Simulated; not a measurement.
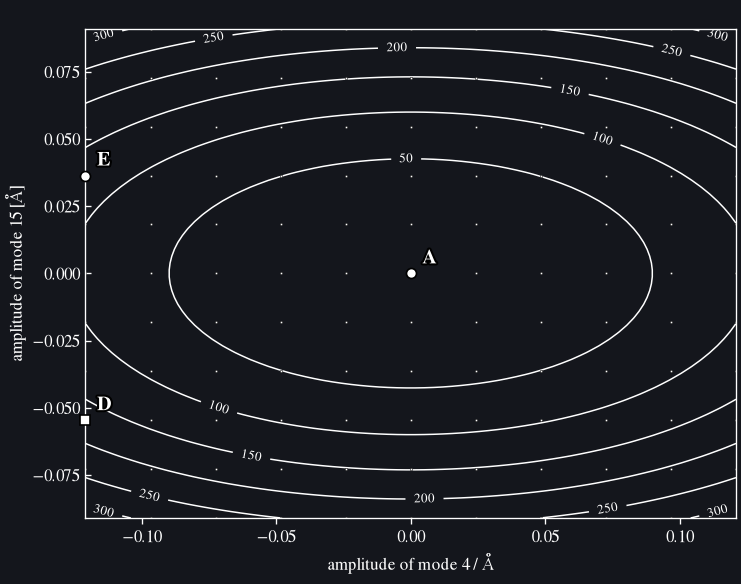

ThSi₂ (P6/mmm, No. 191; 6 atoms in the cell). 
- The energy is mapped over two normal modes frozen in (zone-centre modes of the 6-atom cell of this scan, which folds in the wave vector (0, 1/2, 1/2) of the primitive cell).
- The first coordinate is: amplitude of mode 4 (82 cm⁻¹), largest displacement; the second: amplitude of mode 15 (362 cm⁻¹), largest displacement.
- Nothing is relaxed (the cell and all other modes fixed).
- The scan uses an 11 × 11 grid; 36 points were computed and 85 follow by symmetry.
- Points are written as (first, second).
- All energies are given in meV per cell relative to the lowest grid point.
- All numbers below come from an electronic-structure code, DFT PBEsol, scalar-relativistic, plane waves, PAW. Settings: cutoff 420 eV, k-mesh 12×12×12, gaussian smearing 0.15 eV, no spin polarisation.

In the figure: contour lines labelled in meV, dots at the grid points, lettered points. Between grid points the surface is interpolated.

Question: Is A the lowest point of the computed grid?

Answer: Yes. A, at (0.000 Å, 0.000 Å), has the lowest energy of the grid.

Question: Rank the lettered points by energy, lowest first.

Answer: A (0 meV), E (126 meV), D (172 meV).

Timing: the run behind this (6 atoms in its input) needed 12 min of wall time on 4 threads of Arm Neoverse V2. The command was `dft run input.yaml --threads 4 --pin off --max-ram 10240MiB --backend cpu --events-out ev --progress --plain --runs-dir out`. The host was shared, so the time is rough. The program was a development build.
